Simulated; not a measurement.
# Ga$_{16}$BiAs$_{15}$: what the fields show

Ga$_{16}$BiAs$_{15}$, 64 atoms, a = 11.29 Å, b = 11.29 Å, c = 11.29 Å, α = 89.98°, β = 90.00°, γ = 90.00°.

Space group Cmm2.

Level of theory: DFT LDA, scalar-relativistic, plane waves, PAW.

The density is the valence pseudo-density of a PAW calculation; it isn't the true density close to the nuclei.

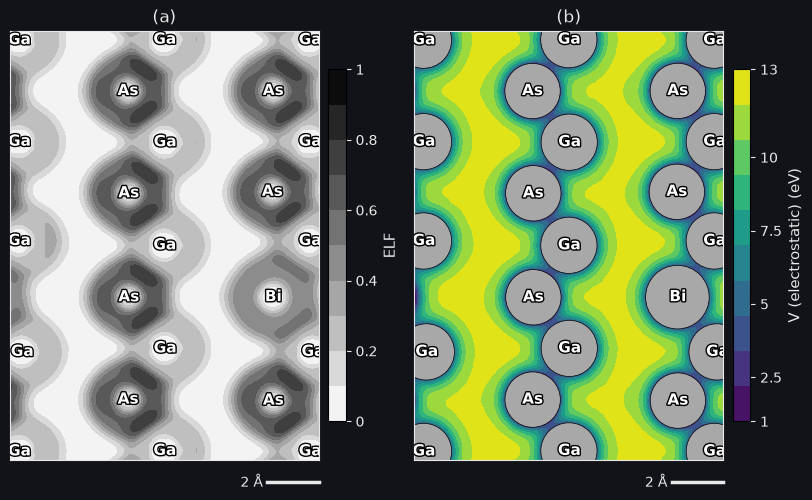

Figure 1. (a) ELF; (b) electrostatic potential energy of an electron on the (110) plane of the calculation cell. Grey discs cover the atomic cores in the potential map.

Describe what can be read from this map.

The section cuts through Ga, As and Bi sites. Ga–As (2.40 Å): the ELF peaks at about 0.75 between the atoms; localised, covalent bonding. Ga–Bi (2.61 Å): the ELF reaches about 0.60 near the midpoint. Ga–As (2.45 Å): the ELF peaks at about 0.75 between the atoms; a shared electron pair. The features right at Ga lie inside the PAW spheres, where the map follows smoothed inner orbitals and isn't to be read closely. Outside the cores the potential energy rises away from the atoms and is highest about 2.4 Å from the nearest atoms; its zero is arbitrary.

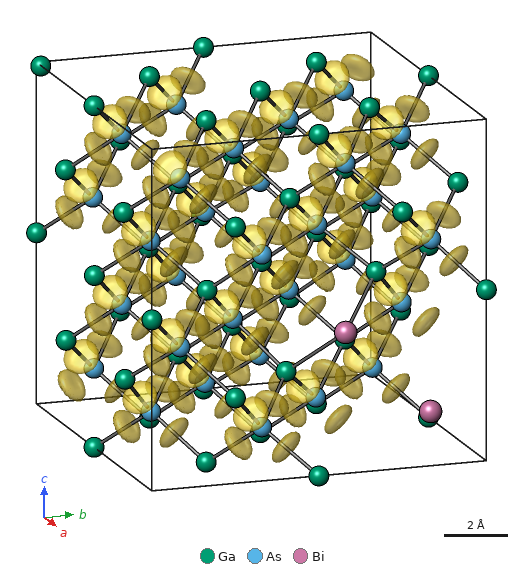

Figure 2. Isosurface of the ELF at 0.7 (yellow), seen slightly off an axis. Only the valence region is drawn (cores and ρ < 0.01 e/Å³ removed). Sticks mark near contacts.

What do the ELF domains correspond to?

At this value the surface marks out 120 regions between bonded As–Ga atoms (shared pairs), counted in one cell of 64 atoms. Regions shared between cells count once.

Timing: the LDA cell relaxation behind this (64 atoms in its input) needed 20 min (wall time) on 16 threads of Intel Xeon Platinum 8375C (Ice Lake), with a peak memory of 16 GiB. Launch command: `dft run input.yaml --threads 16 --pin off --max-ram 24576MiB --backend cpu --events-out ev --progress --plain --runs-dir out`. The host was shared, and the program was a development build.
